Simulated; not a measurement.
## Geometry relaxation of BaSr$_{3}$Ti$_{4}$O$_{12}$ (part 3 of 3)

BaSr$_{3}$Ti$_{4}$O$_{12}$ (Im-3m, 20 atoms in the cell); DFT PBEsol, scalar-relativistic, plane waves, PAW, no spin polarisation; cutoff 420 eV, 6×6×6 k-mesh, Gaussian smearing of 0.02 eV. The structure was built on a prototype by a generator; it need not be a known phase.

Geometry of the input (Å; fractional positions):
```
-3.9305  3.9305  3.9305
3.9305  -3.9305  3.9305
3.9305  3.9305  -3.9305
Ba 0.5000  0.5000  0.5000
Sr 0.0000  0.0000  0.5000
Sr -0.0000  0.5000  0.0000
Sr 0.5000  -0.0000  -0.0000
Ti 0.0000  0.0000  0.0000
Ti 0.5000  0.5000  0.0000
Ti 0.5000  0.0000  0.5000
Ti 0.0000  0.5000  0.5000
O  0.0000  0.2500  0.2500
O  0.5000  0.7500  0.2500
O  0.5000  0.2500  0.7500
O  0.0000  0.7500  0.7500
O  0.2500  0.0000  0.2500
O  0.7500  0.5000  0.2500
O  0.7500  0.0000  0.7500
O  0.2500  0.5000  0.7500
O  0.2500  0.2500  0.0000
O  0.7500  0.7500  0.0000
O  0.7500  0.2500  0.5000
O  0.2500  0.7500  0.5000
```

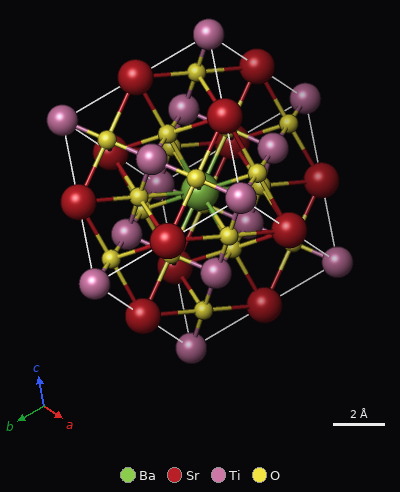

*The geometry at step 3 of the log (ball-and-stick view of the cell of the calculation, seen at an oblique angle).*

### Output, continued
```
  k-point 15: bands = ["-45.9719", "-45.9719", "-45.9719", "-45.9693", "-22.5108", "-22.5108", "-22.4524", "-22.4150", "-22.4150", "-22.4150", "-22.3481", "-22.3481", "-22.3481", "-22.3464", "-22.3464", "-22.3464", "-22.3051", "-22.2710", "-22.2710", "-14.2764", "-7.3565", "-7.3565", "-7.3565", "-6.1376", "-6.1376", "-6.1376", "-5.8691", "-5.8691", "-5.8183", "-5.8183", "-5.8183", "-5.7296", "-4.6038", "-4.6038", "-4.6038", "-4.3582", "-4.3582", "-4.3582", "-3.9781", "-3.9781", "-3.9781", "0.3154", "0.3154", "0.3154", "5.4682", "5.8327", "5.8327", "5.8327", "5.9979", "5.9979", "6.7063", "6.7063", "6.7063", "7.2503", "7.2503", "7.2503", "7.2721", "7.2721", "7.2721", "7.6380", "7.6380", "7.7426", "7.7426", "7.7426", "7.9502", "8.0552", "8.0552", "8.0552", "8.0819", "8.1172", "8.1172", "9.4201", "9.4201", "9.4201", "9.4229", "9.4229", "9.4229", "10.1360", "10.1360", "10.1360", "12.1029", "12.1630", "12.1630", "13.9241", "13.9241", "13.9241", "13.9561", "13.9561", "13.9561", "14.5330", "14.5330", "14.5330", "14.6430", "14.6430", "14.6430", "16.7126", "16.7126", "16.7126", "17.0588", "17.0588"]
--- Relaxed structure (4 steps of the walk, 4 accepted, 2 SCFs on fresh bases) ---
  F+E_penalty+E_count = -32999.14084008 eV   max|allowed force component| = 9.905e-6 eV/Å   (the final SCF, on the basis selected at the relaxed cell)
  cell:  # Å, volume = 239.3222 Å³
    - [-3.9111787263326243, 3.9111787263326243, 3.9111787263326243]
    - [3.9111787263326243, -3.9111787263326243, 3.9111787263326243]
    - [3.9111787263326243, 3.9111787263326243, -3.9111787263326243]
  atoms:
    - { symbol: Ba, position: [0.5, 0.5, 0.5] }
    - { symbol: Sr, position: [0.0, 0.0, 0.5] }
    - { symbol: Sr, position: [0.0, 0.5, 0.0] }
    - { symbol: Sr, position: [0.5, 0.0, 0.0] }
    - { symbol: Ti, position: [3.3079984888164504e-20, -4.409227953171642e-20, -1.0990744164797353e-20] }
    - { symbol: Ti, position: [0.5, 0.5, -1.0990744164797365e-20] }
    - { symbol: Ti, position: [0.5, -4.4092279531716416e-20, 0.5] }
    - { symbol: Ti, position: [3.307998488816455e-20, 0.5, 0.5] }
    - { symbol: O, position: [-0.003743778114306561, 0.24812811094284673, 0.24812811094284673] }
    - { symbol: O, position: [0.4999999999999999, 0.7518718890571532, 0.24812811094284673] }
    - { symbol: O, position: [0.4999999999999999, 0.24812811094284673, 0.7518718890571532] }
    - { symbol: O, position: [0.0037437781143065613, 0.7518718890571532, 0.7518718890571532] }
    - { symbol: O, position: [0.24812811094284673, -0.0037437781143065613, 0.24812811094284673] }
    - { symbol: O, position: [0.7518718890571532, 0.4999999999999999, 0.24812811094284673] }
    - { symbol: O, position: [0.7518718890571532, 0.0037437781143065613, 0.7518718890571532] }
    - { symbol: O, position: [0.24812811094284673, 0.4999999999999999, 0.7518718890571532] }
    - { symbol: O, position: [0.24812811094284673, 0.24812811094284673, -0.0037437781143065613] }
    - { symbol: O, position: [0.7518718890571532, 0.7518718890571532, 0.0037437781143065613] }
    - { symbol: O, position: [0.7518718890571532, 0.24812811094284673, 0.4999999999999999] }
    - { symbol: O, position: [0.24812811094284673, 0.7518718890571532, 0.4999999999999999] }
```

### Trajectory as extended XYZ (Å, eV, eV/Å), 5 of the 6 frames kept, from step=1 to step=6
```
20
Lattice="-3.9305 3.9305 3.9305 3.9305 -3.9305 3.9305 3.9305 3.9305 -3.9305" Properties=species:S:1:pos:R:3:forces:R:3 step=1 energy=-32999.08152 pressure_GPa=-2.52
Ba    1.9652    1.9652    1.9652    0.0000   0.0000   0.0000
Sr    1.9652    1.9652   -1.9652    0.0000   0.0000   0.0000
Sr    1.9652   -1.9652    1.9652    0.0000   0.0000   0.0000
Sr   -1.9652    1.9652    1.9652    0.0000   0.0000   0.0000
Ti    0.0000    0.0000    0.0000    0.0000   0.0000   0.0000
Ti    0.0000    0.0000    3.9305    0.0000   0.0000   0.0000
Ti    0.0000    3.9305    0.0000    0.0000   0.0000   0.0000
Ti    3.9305    0.0000    0.0000    0.0000   0.0000   0.0000
O     1.9652    0.0000    0.0000    0.0000  -0.1761  -0.1761
O     1.9652    0.0000    3.9305    0.0000  -0.1761   0.1761
O     1.9652    3.9305    0.0000    0.0000   0.1761  -0.1761
O     5.8957    0.0000    0.0000    0.0000   0.1761   0.1761
O     0.0000    1.9652    0.0000   -0.1761   0.0000  -0.1761
O     0.0000    1.9652    3.9305   -0.1761   0.0000   0.1761
O     0.0000    5.8957    0.0000    0.1761   0.0000   0.1761
O     3.9305    1.9652    0.0000    0.1761   0.0000  -0.1761
O     0.0000    0.0000    1.9652   -0.1761  -0.1761   0.0000
O     0.0000    0.0000    5.8957    0.1761   0.1761   0.0000
O     0.0000    3.9305    1.9652   -0.1761   0.1761   0.0000
O     3.9305    0.0000    1.9652    0.1761  -0.1761   0.0000
20
Lattice="-3.9127 3.9127 3.9127 3.9127 -3.9127 3.9127 3.9127 3.9127 -3.9127" Properties=species:S:1:pos:R:3:forces:R:3 step=2 energy=-32999.14361 pressure_GPa=-0.17
Ba    1.9563    1.9563    1.9563    0.0000   0.0000   0.0000
Sr    1.9563    1.9563   -1.9563    0.0000   0.0000   0.0000
Sr    1.9563   -1.9563    1.9563    0.0000   0.0000   0.0000
Sr   -1.9563    1.9563    1.9563    0.0000   0.0000   0.0000
Ti    0.0000    0.0000    0.0000    0.0000   0.0000   0.0000
Ti    0.0000    0.0000    3.9127    0.0000   0.0000   0.0000
Ti    0.0000    3.9127    0.0000    0.0000   0.0000   0.0000
Ti    3.9127    0.0000    0.0000    0.0000   0.0000   0.0000
O     1.9563   -0.0224   -0.0224    0.0000   0.0981   0.0981
O     1.9563   -0.0224    3.9351    0.0000   0.0981  -0.0981
O     1.9563    3.9351   -0.0224    0.0000  -0.0981   0.0981
O     5.8690    0.0224    0.0224    0.0000  -0.0981  -0.0981
O    -0.0224    1.9563   -0.0224    0.0981   0.0000   0.0981
O    -0.0224    1.9563    3.9351    0.0981   0.0000  -0.0981
O     0.0224    5.8690    0.0224   -0.0981   0.0000  -0.0981
O     3.9351    1.9563   -0.0224   -0.0981   0.0000   0.0981
O    -0.0224   -0.0224    1.9563    0.0981   0.0981   0.0000
O     0.0224    0.0224    5.8690   -0.0981  -0.0981   0.0000
O    -0.0224    3.9351    1.9563    0.0981  -0.0981   0.0000
O     3.9351   -0.0224    1.9563   -0.0981   0.0981   0.0000
20
Lattice="-3.9119 3.9119 3.9119 3.9119 -3.9119 3.9119 3.9119 3.9119 -3.9119" Properties=species:S:1:pos:R:3:forces:R:3 step=3 energy=-32999.15346 pressure_GPa=-0.01
Ba    1.9559    1.9559    1.9559    0.0000   0.0000   0.0000
Sr    1.9559    1.9559   -1.9559    0.0000   0.0000   0.0000
Sr    1.9559   -1.9559    1.9559    0.0000   0.0000   0.0000
Sr   -1.9559    1.9559    1.9559    0.0000   0.0000   0.0000
Ti    0.0000    0.0000    0.0000    0.0000   0.0000   0.0000
Ti    0.0000    0.0000    3.9119    0.0000   0.0000   0.0000
Ti    0.0000    3.9119    0.0000    0.0000   0.0000   0.0000
Ti    3.9119    0.0000    0.0000    0.0000   0.0000   0.0000
O     1.9559   -0.0146   -0.0146    0.0000   0.0000   0.0000
O     1.9559   -0.0146    3.9265    0.0000   0.0000   0.0000
O     1.9559    3.9265   -0.0146    0.0000   0.0000   0.0000
O     5.8678    0.0146    0.0146    0.0000   0.0000   0.0000
O    -0.0146    1.9559   -0.0146    0.0000   0.0000   0.0000
O    -0.0146    1.9559    3.9265    0.0000   0.0000   0.0000
O     0.0146    5.8678    0.0146    0.0000   0.0000   0.0000
O     3.9265    1.9559   -0.0146    0.0000   0.0000   0.0000
O    -0.0146   -0.0146    1.9559    0.0000   0.0000   0.0000
O     0.0146    0.0146    5.8678    0.0000   0.0000   0.0000
O    -0.0146    3.9265    1.9559    0.0000   0.0000   0.0000
O     3.9265   -0.0146    1.9559    0.0000   0.0000   0.0000
20
Lattice="-3.9112 3.9112 3.9112 3.9112 -3.9112 3.9112 3.9112 3.9112 -3.9112" Properties=species:S:1:pos:R:3:forces:R:3 step=5 energy=-32999.14135 pressure_GPa=0.00
Ba    1.9556    1.9556    1.9556    0.0000   0.0000   0.0000
Sr    1.9556    1.9556   -1.9556    0.0000   0.0000   0.0000
Sr    1.9556   -1.9556    1.9556    0.0000   0.0000   0.0000
Sr   -1.9556    1.9556    1.9556    0.0000   0.0000   0.0000
Ti    0.0000    0.0000    0.0000    0.0000   0.0000   0.0000
Ti    0.0000    0.0000    3.9112    0.0000   0.0000   0.0000
Ti    0.0000    3.9112    0.0000    0.0000   0.0000   0.0000
Ti    3.9112    0.0000    0.0000    0.0000   0.0000   0.0000
O     1.9556   -0.0146   -0.0146    0.0000   0.0000   0.0000
O     1.9556   -0.0146    3.9258    0.0000   0.0000   0.0000
O     1.9556    3.9258   -0.0146    0.0000   0.0000   0.0000
O     5.8668    0.0146    0.0146    0.0000   0.0000   0.0000
O    -0.0146    1.9556   -0.0146    0.0000   0.0000   0.0000
O    -0.0146    1.9556    3.9258    0.0000   0.0000   0.0000
O     0.0146    5.8668    0.0146    0.0000   0.0000   0.0000
O     3.9258    1.9556   -0.0146    0.0000   0.0000   0.0000
O    -0.0146   -0.0146    1.9556    0.0000   0.0000   0.0000
O     0.0146    0.0146    5.8668    0.0000   0.0000   0.0000
O    -0.0146    3.9258    1.9556    0.0000   0.0000   0.0000
O     3.9258   -0.0146    1.9556    0.0000   0.0000   0.0000
20
Lattice="-3.9112 3.9112 3.9112 3.9112 -3.9112 3.9112 3.9112 3.9112 -3.9112" Properties=species:S:1:pos:R:3:forces:R:3 step=6 energy=-32999.14084 pressure_GPa=-0.00
Ba    1.9556    1.9556    1.9556    0.0000   0.0000   0.0000
Sr    1.9556    1.9556   -1.9556    0.0000   0.0000   0.0000
Sr    1.9556   -1.9556    1.9556    0.0000   0.0000   0.0000
Sr   -1.9556    1.9556    1.9556    0.0000   0.0000   0.0000
Ti    0.0000    0.0000    0.0000    0.0000   0.0000   0.0000
Ti    0.0000    0.0000    3.9112    0.0000   0.0000   0.0000
Ti    0.0000    3.9112    0.0000    0.0000   0.0000   0.0000
Ti    3.9112    0.0000    0.0000    0.0000   0.0000   0.0000
O     1.9556   -0.0146   -0.0146    0.0000   0.0000   0.0000
O     1.9556   -0.0146    3.9258    0.0000   0.0000   0.0000
O     1.9556    3.9258   -0.0146    0.0000   0.0000   0.0000
O     5.8668    0.0146    0.0146    0.0000   0.0000   0.0000
O    -0.0146    1.9556   -0.0146    0.0000   0.0000   0.0000
O    -0.0146    1.9556    3.9258    0.0000   0.0000   0.0000
O     0.0146    5.8668    0.0146    0.0000   0.0000   0.0000
O     3.9258    1.9556   -0.0146    0.0000   0.0000   0.0000
O    -0.0146   -0.0146    1.9556    0.0000   0.0000   0.0000
O     0.0146    0.0146    5.8668    0.0000   0.0000   0.0000
O    -0.0146    3.9258    1.9556    0.0000   0.0000   0.0000
O     3.9258   -0.0146    1.9556    0.0000   0.0000   0.0000
```

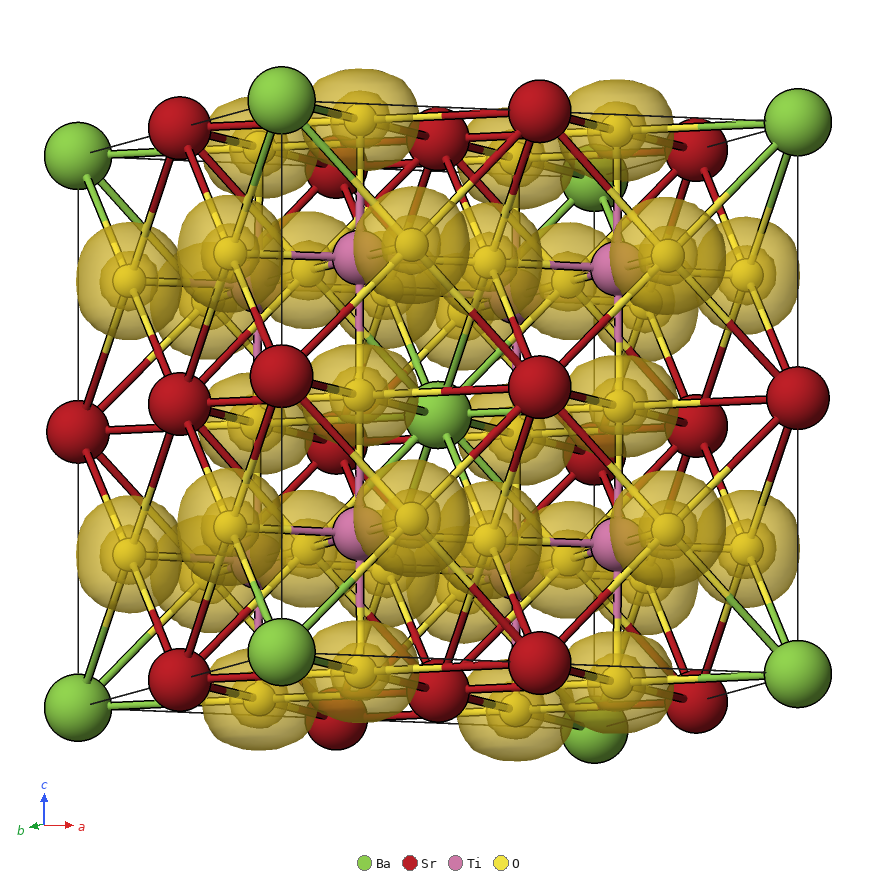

*Isosurface of the electron localisation function at 0.75 (yellow), seen at an oblique angle. Core shells and regions of very low density are left out. Sticks mark near contacts. The outline is the cell set on symmetry axes.*

Profiles from the grid: Ti–O (1.96 Å): the ELF is about 0.20 at the midpoint. In a PAW calculation such maps are meaningful between the atoms, not at the nuclei.

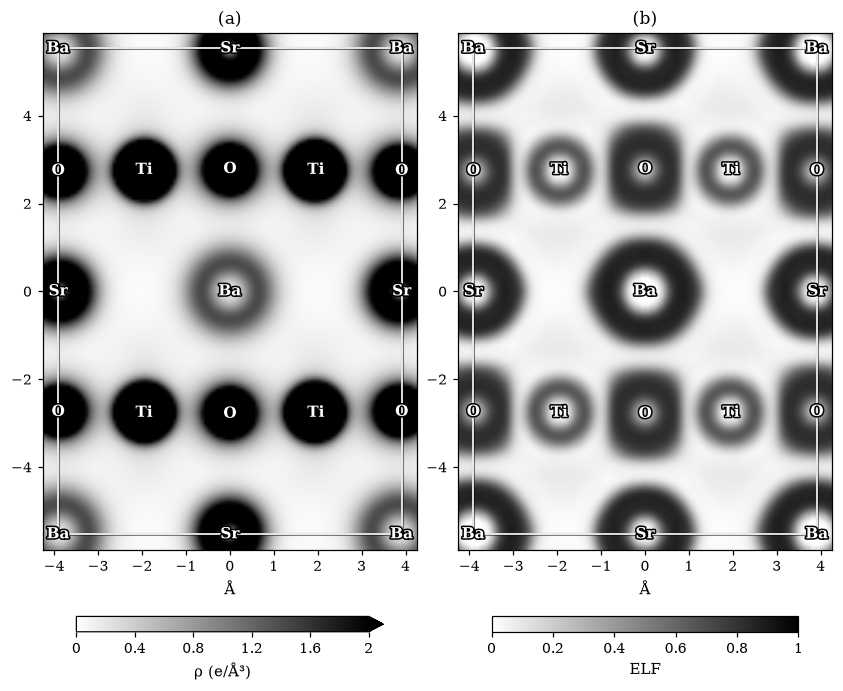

*(a) valence electron density; (b) electron localisation function on the (101) plane of the conventional cell.*

Atoms in the plane: Ba, Sr, Ti and O. Ti–O (1.96 Å): ρ is about 0.71 e/Å³ halfway; the ELF is about 0.20 at the midpoint. Sr–O (2.74 Å): the density is about 0.15 e/Å³ at the midpoint; the ELF is about 0.05 at the midpoint (a contact without a shared pair). Ba–O (2.79 Å): ρ at the midpoint is about 0.22 e/Å³; the ELF is about 0.15 at the midpoint (ionic bonding with no shared pair). Away from the nuclei the density in this plane falls to 0.04 e/Å³ at its lowest. The strong features right at Ba, Sr and Ti lie inside the PAW spheres (semicore, d or f shells) and say nothing about bonding.

### Results in brief

| quantity | value |
| --- | --- |
| outcome | converged |
| space group (tolerance 0.01 Å) | Im-3m (229) |
| electrons treated | 160 |
| free energy | −32999.1408 eV |
| Fermi energy | 11.055 eV |
| gap on the k-point mesh | 1.84 eV |
| pressure | 0.00 GPa |
| final volume | 239.32 Å³ |
| largest force (length of the vector) at the end | under 0.001 eV/Å |
| final cell | a = 6.774 Å, b = 6.774 Å, c = 6.774 Å, α = 109.47°, β = 109.47°, γ = 109.47° |
| wall time | 93 s (CPU time 5.6 min) |
| peak memory | 1.1 GiB |

Hardware used: 4 threads of Intel Xeon at 2.7 GHz. The host was shared with other jobs. The program was a development build.
